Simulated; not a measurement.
System: TiPbO₃, space group Pm-3m (No. 221) (cell built by us, not taken from a database).

The given structure:
```cif
data_structure
_symmetry_space_group_name_H-M 'P 1'
_symmetry_Int_Tables_number 1
_cell_length_a 3.9355
_cell_length_b 3.9355
_cell_length_c 3.9355
_cell_angle_alpha 90.000
_cell_angle_beta 90.000
_cell_angle_gamma 90.000
_cell_volume 60.95
loop_
_atom_site_label
_atom_site_type_symbol
_atom_site_fract_x
_atom_site_fract_y
_atom_site_fract_z
_atom_site_occupancy
Pb1 Pb 0.00000 0.00000 0.00000 1
Ti1 Ti 0.50000 0.50000 0.50000 1
O1 O 0.50000 0.50000 0.00000 1
O2 O 0.50000 0.00000 0.50000 1
O3 O 0.00000 0.50000 0.50000 1
```

Calculation: harmonic phonon frequencies at the zone centre with atoms at rest in the given cell, without the long-range term of polar modes, the three translations left out, imaginary frequencies are negative; plane waves with PAW datasets, Γ-centred k mesh. Level: r2SCAN, no spin polarisation.

- wave cutoff: 500 eV
- k mesh: 8×8×8
- occupations: fixed
- pressure: −0.1 GPa
- phonon method: linear response

What does the calculation give for the zone-centre optical phonon frequencies (the three acoustic modes are left out)?

Three modes are imaginary, the softest at 172.0i cm⁻¹, so the structure is dynamically unstable. The highest mode lies at 484.9 cm⁻¹ (without the field of polar modes). The optical modes lie at 172.0i (×3), 101.9 (×3), 243.0 (×3), 484.9 (×3) cm⁻¹.

| frequency (cm⁻¹) |
| --- |
| −172.0 |
| −172.0 |
| −172.0 |
| 101.9 |
| 101.9 |
| 101.9 |
| 243.0 |
| 243.0 |
| 243.0 |
| 484.9 |
| 484.9 |
| 484.9 |

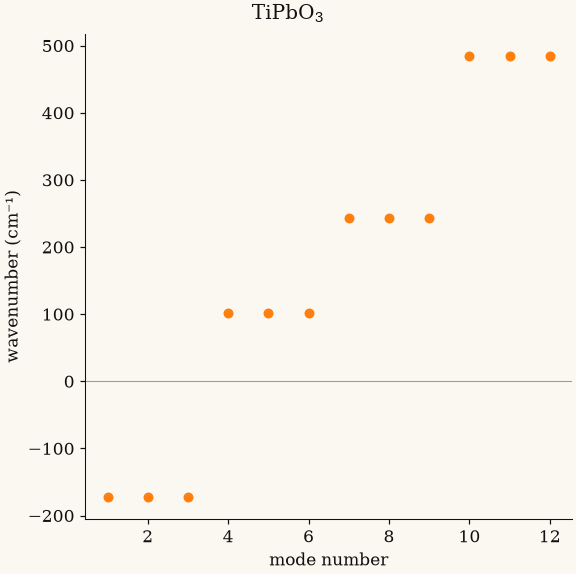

Imaginary frequencies are drawn as negative.

The r2SCAN phonon run behind this needed 5 min of wall time on 2 threads of Arm Neoverse V2, with a peak memory of 2.8 GiB. Launch command: `dft run input.yaml --threads 2 --pin off --max-ram 7168MiB --backend cpu --events-out ev --progress --plain --runs-dir out`. The host was shared, and the program was a development build.
